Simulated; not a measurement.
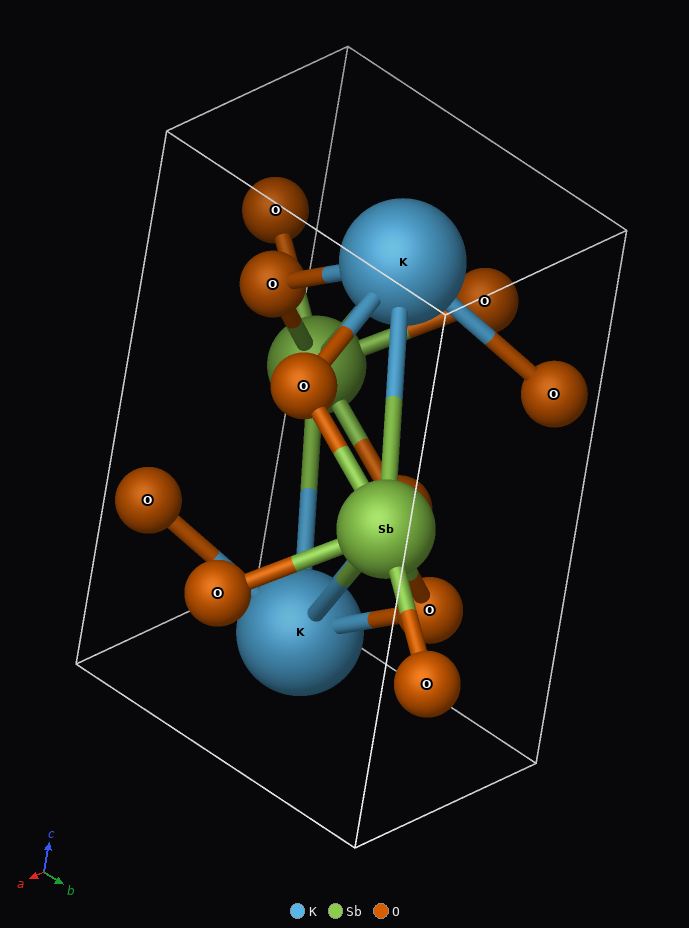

An orthographic ball-and-stick view of the structure, slightly off an axis. The frame is the simulation cell; atoms at its boundary are shown with their periodic copies.

```xyz
10
Lattice="2.8070 4.8619 0.0000 -2.8070 4.8619 0.0000 0.0000 -3.2413 5.6243" Properties=species:S:1:pos:R:3 pbc="T T T"
K     0.0000    3.2413    5.1592
K     0.0000    3.2413    0.4651
Sb    0.0000    6.4826    2.9084
Sb    0.0000    0.0000    2.7159
O     2.1575    3.1940    1.6389
O    -1.0378    5.1334    1.6389
O    -1.1197    1.3965    1.6389
O    -2.1575    3.2886    3.9854
O     1.0378    1.3492    3.9854
O     1.1197    5.0861    3.9854
```

Run with DFT, PAW plane waves, PBE0 and these settings: wavefunction cutoff 420 eV, k-mesh 2×2×2, Fermi-Dirac smearing of 0.1 eV, no spin polarisation.

> What charge does Bader's analysis assign to each element?

K +0.86 e; Sb +2.82 e; O -1.23 e.

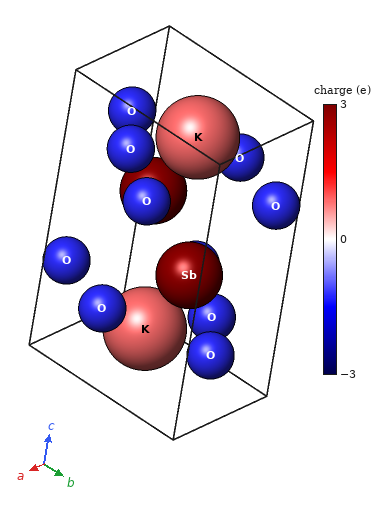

The atoms coloured by those charges.

Origin: a generated cell, made by putting these elements into a known structure type (the compound may or may not exist in this form); unrelaxed. It went into a calculation with the program.

At this level of theory the cell isn't at rest (stretched, at -10 GPa and force components up to 2.1 eV/Å), so its distances can differ from those at equilibrium, the more so the softer the solid.

Time and hardware: the run behind this (10 atoms in its input) took 56 s (wall time) on 2 threads (processor not recorded). The program was a development build.
